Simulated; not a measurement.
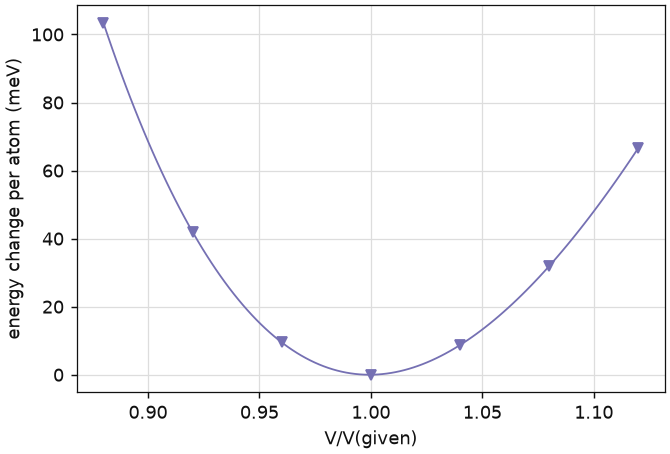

The picture above shows the energy change per atom against V/V(given).

Calculation: plane-wave DFT, scalar-relativistic PAW made under PBE with cores redone for the functional, no dispersion; the given relaxed cell is scaled uniformly, energy at zero smearing counts from the unscaled cell, pressure at the given Fermi-Dirac smearing is positive in compression. Level: LDA, spin-polarised. The state reached is ferromagnetic.

For which of these solids was it computed?
A. Ni, Fd-3m (No. 227), 15.1 Å³/atom
B. Co, P6_3/mmc (No. 194), 10.0 Å³/atom
C. Fe, Pm-3m (No. 221), 11.8 Å³/atom

Answer. A, Ni: energy change per atom from 0 meV to 103 meV, V0 15.06 Å³/atom, B0 121 GPa. The others give: Fe, energy change per atom from 0.00 meV to 66.78 meV; Co, energy change per atom from 0 meV to 157 meV, V0 10.03 Å³/atom, B0 270 GPa.

For Co, limits of the calculation: search for a lower magnetic state is off.

For Fe, limits of the calculation: search for a lower magnetic state is off.

For Ni, limits of the calculation: search for a lower magnetic state is off.

Time and hardware: 21 timed runs behind this took 1.7 to 28 s of wall time each (median 3.5 s), on 2 threads of Arm Neoverse V1 or Arm Neoverse V2. The hosts were shared, and the program was a development build.
